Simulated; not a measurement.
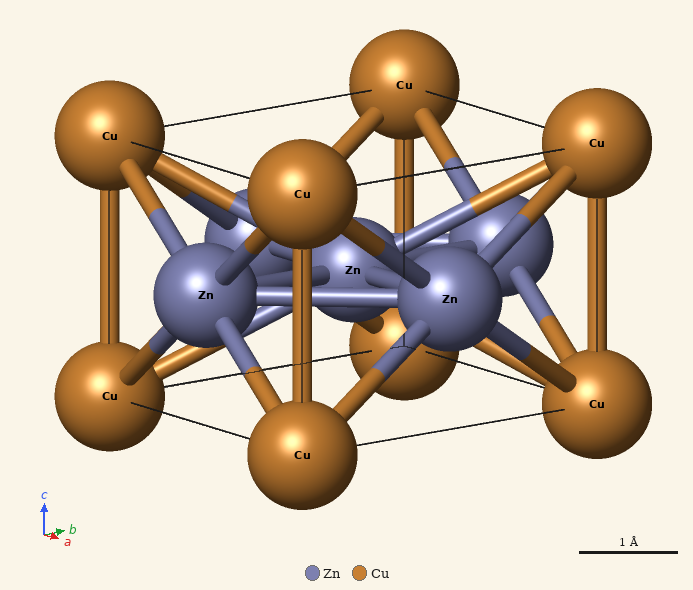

A ball-and-stick picture of a crystal structure, seen slightly off an axis. The lines enclose the conventional unit cell; boundary atoms appear with their images. Cell: a = 5.01 Å, b = 5.01 Å, c = 2.68 Å, α = 90.00°, β = 90.00°, γ = 120.00°.

The structure was taken from a random cell made by a generator, so it need not be a real form of the compound. Earlier steps of the study, as a rule a relaxation of our own, may have changed the cell and positions, so they can lie some per cent off the listed ones. It went into a calculation with the program.

Notes on the structure:

The stoichiometry is Zn₃Cu. It belongs to space group P6/mmm (No. 191) and has a primitive hexagonal lattice. The cell holds 4 atoms (3 Zn, 1 Cu), Z = 1. Zn is coordinated by six Zn and four Cu (about 2.5 to 2.7 Å to Zn, 2.8 Å to Cu). The coordination shell of Cu holds twelve Zn and two Cu (about 2.8 Å to Zn, 2.7 Å to Cu). The bonds build a three-dimensional framework.

Level of theory and settings: DFT PBE, scalar-relativistic, plane waves, PAW, plane-wave cutoff 420 eV, a 12×12×18 sampling of the Brillouin zone, Gaussian smearing of 0.1 eV, no spin polarisation.

Metal or not?

A metal: bands cross the Fermi level.

State the Bader charges by element.

Zn +0.02 e; Cu -0.06 e.

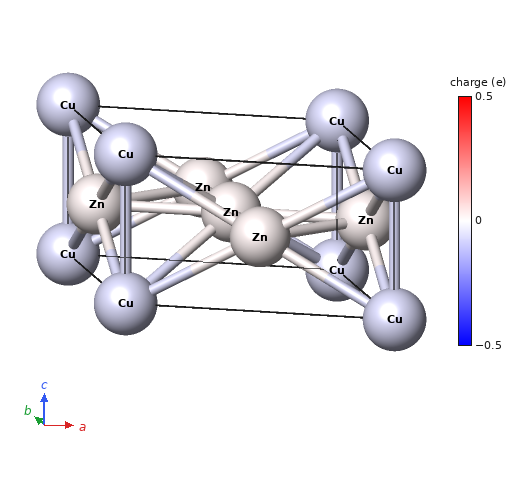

The atoms coloured by those charges. The run's cell of 4 atoms is drawn.

Is the structure in equilibrium?

Yes. All forces vanish to within 0.01 eV/Å. The pressure is 0.0 GPa, close to zero.

The PBE single point behind this (4 atoms in its input) needed 70 s of wall time on one thread of AMD EPYC 7R32 (Zen 2), with a peak memory of 0.73 GiB. Launch command: `dft run input.yaml --threads 1 --pin off --max-ram 2560MiB --backend cpu --events-out ev --progress --plain --runs-dir out`. The host was shared with other jobs. The program was a development build.
